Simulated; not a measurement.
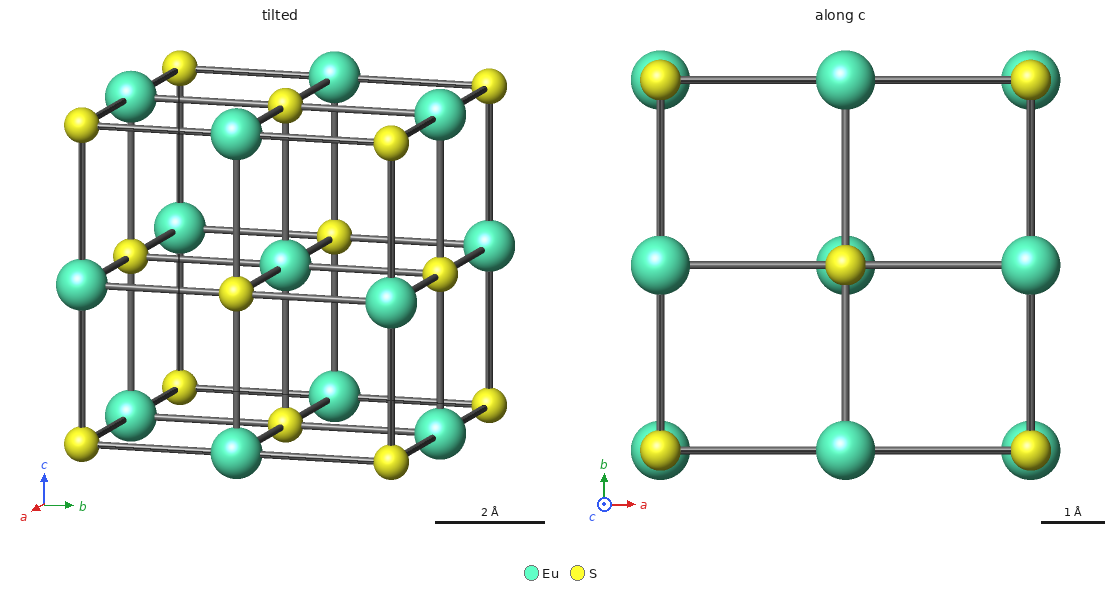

Ball-and-stick representation of a periodic structure, projected slightly off an axis and along the c axis. Atoms at the boundary of the conventional unit cell (the box) are drawn once for each face, edge or corner they touch.

EuS, rock salt (NaCl type), space group Fm-3m (No. 225), a = 5.957 Å, b = 5.957 Å, c = 5.957 Å, α = 90.00°, β = 90.00°, γ = 90.00°. The cell started as a structure type known for this compound. Earlier steps of the study may have refined or changed the cell and positions. The program was used for an electronic-structure calculation on it.

This one geometry was computed with an electronic-structure code (DFT, plane waves, PAW) at five levels of theory: LDA+U (U_eff = 7.00 eV on Eu f), PBE+U with spin-orbit coupling (U_eff = 6.00 eV on Eu f), PBE+U (U_eff = 6.00 eV on Eu f), PBEsol+U with spin-orbit coupling (U_eff = 6.00 eV on Eu f) and PBEsol+U (U_eff = 6.00 eV on Eu f).

Question: Which level gives the highest pressure at this volume, and what does that say about its equilibrium volume?

Answer: Highest: PBE+U with spin-orbit coupling (U_eff = 6.00 eV on Eu f) (0.6 GPa) and PBE+U (U_eff = 6.00 eV on Eu f) (0.7 GPa), which points to the largest equilibrium volume. Lowest, with the smallest volume: LDA+U (U_eff = 7.00 eV on Eu f) (-3.9 GPa). Levels within 0.5 GPa of each other can't be told apart.

Question: How does the band gap change with the level of theory?

Answer: PBEsol+U with spin-orbit coupling (U_eff = 6.00 eV on Eu f): a gap of 0.46 eV on the k-mesh; PBEsol+U (U_eff = 6.00 eV on Eu f): a gap of 0.58 eV on the k-mesh; PBE+U with spin-orbit coupling (U_eff = 6.00 eV on Eu f): a gap of 0.59 eV on the k-mesh; PBE+U (U_eff = 6.00 eV on Eu f): a gap of 0.70 eV on the k-mesh; LDA+U (U_eff = 7.00 eV on Eu f): a gap of 0.76 eV on the k-mesh.

Question: Collect the results in a table.

Answer:
| level | cutoff (eV) | k-mesh of the run's cell | gap (eV) | pressure (GPa) | absolute moment (μB/atom) |
| --- | --- | --- | --- | --- | --- |
| LDA+U (U_eff = 7.00 eV on Eu f) | 420 | 8×8×8 | 0.76 | -3.9 | 3.56 |
| PBE+U with spin-orbit coupling (U_eff = 6.00 eV on Eu f) | 420 | 8×8×8 | 0.59 | 0.6 | 3.55 |
| PBE+U (U_eff = 6.00 eV on Eu f) | 420 | 8×8×8 | 0.70 | 0.7 | 3.57 |
| PBEsol+U with spin-orbit coupling (U_eff = 6.00 eV on Eu f) | 420 | 8×8×8 | 0.46 | -2.2 | 3.55 |
| PBEsol+U (U_eff = 6.00 eV on Eu f) | 420 | 8×8×8 | 0.58 | -2.1 | 3.57 |

Gaps are taken on the k-mesh, the band path or extra points of each run.

Wall time of the runs with 2 atoms in the input: PBE+U single point, 0.63 s on 8 threads; LDA+U single point, 0.95 s on 4 threads; PBEsol+U single point, 1.6 s on 4 threads; PBE+U single point with spin-orbit coupling, 16 s on 8 threads; PBEsol+U single point with spin-orbit coupling, 46 s on 4 threads. They ran on various Arm Neoverse and Intel Xeon processors. Launch command of the longest: `dft run input.yaml --threads 4 --pin off --max-ram 9216MiB --backend cpu --events-out ev --progress --plain --runs-dir out`. This isn't a like-for-like benchmark. The hosts were shared with other jobs. The program was a development build.
